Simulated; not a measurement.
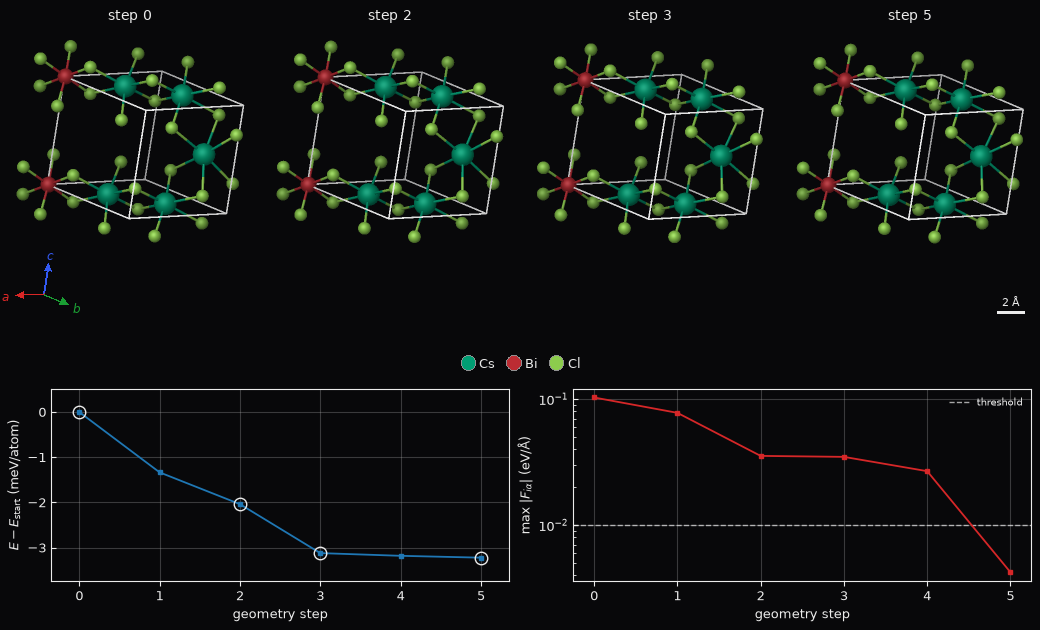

Frames of a relaxation of a crystal of Cs₃BiCl₆ (built on the Li3ErBr6-5 type type), marked on the history of the run. A ball-and-stick model of the cell of the calculation, seen from a free direction.

All numbers below come from an electronic-structure code, DFT, r2SCAN+rVV10, plane waves, PAW. Settings: plane-wave cutoff 500 eV; k-point mesh 4 × 4 × 4; occupations fermi dirac; smearing width 0.03 eV; no spin polarisation; cell and atoms relaxed; force threshold 0.01 eV/Å; at most 120 steps.

> What happens along the run?

The run was cut off at its time limit before it had confirmed the relaxation, so the last structure need not be the relaxed one. After 5 geometry steps the energy has fallen by 3.2 meV per atom. Largest force component: 0.1 eV/Å at the start, 0.0042 eV/Å at the end. The pressure goes from 0.21 to 0.00 GPa. The largest move relative to the cell is that of a Cs atom, 0.19 Å along [1 −1 0]. Largest moves by element: Cs 0.19 Å, Cl 0.12 Å, Bi 0.01 Å. The volume changes by −3.1 %, with a = b 8.072 → 8.102 Å (+0.4 %), c 8.288 → 8.013 Å (−3.3 %), α 99.8° → 100.7°, β 99.8° → 100.7°, γ 117.1° → 116.6°. Among the contacts that change: Cl–Cs 3.812 → 3.560 Å, Cl–Cs 3.339 → 3.386 Å, Cl–Cs 3.385 → 3.429 Å, Cl–Cs 3.373 → 3.409 Å. Bond angles that change, for instance: Cl–Cs–Cl 92.4° → 81.6°, Cl–Cs–Cl 162.8° → 155.9°, Cl–Cs–Cl 101.0° → 94.4°. The space group stays C2 (No. 5). From step 0 to 2: a Cs atom moves most (0.10 Å), volume −0.4 %, energy −2.0 meV per atom. From step 2 to 3: a Cs atom moves most (0.09 Å), volume −2.5 %, energy −1.1 meV per atom. From step 3 to 5: a Cs atom moves most (0.02 Å), volume −0.3 %, energy −0.1 meV per atom.

```json
{"step": "0", "E − E(0), meV/atom": "0.00", "largest force component, eV/Å": "0.1033", "pressure, GPa": "0.21", "volume, Å³/atom": "45.428"}
{"step": "1", "E − E(0), meV/atom": "-1.33", "largest force component, eV/Å": "0.0781", "pressure, GPa": "-0.04", "volume, Å³/atom": "45.458"}
{"step": "2", "E − E(0), meV/atom": "-2.04", "largest force component, eV/Å": "0.0355", "pressure, GPa": "-0.11", "volume, Å³/atom": "45.264"}
{"step": "3", "E − E(0), meV/atom": "-3.12", "largest force component, eV/Å": "0.0349", "pressure, GPa": "0.00", "volume, Å³/atom": "44.139"}
{"step": "4", "E − E(0), meV/atom": "-3.18", "largest force component, eV/Å": "0.0269", "pressure, GPa": "0.00", "volume, Å³/atom": "44.047"}
{"step": "5", "E − E(0), meV/atom": "-3.22", "largest force component, eV/Å": "0.0042", "pressure, GPa": "0.00", "volume, Å³/atom": "44.001"}
```

Time and hardware: the r2SCAN+rVV10 relaxation behind this (10 atoms in its input) was stopped at its time limit after 7.6 min of wall time on 4 threads of Arm Neoverse N1, with a peak memory of 2.4 GiB. The command was `dft run input.yaml --threads 4 --pin off --max-ram 4608MiB --backend cpu --events-out ev --progress --plain --runs-dir out`. The host was shared, and the program was a development build.
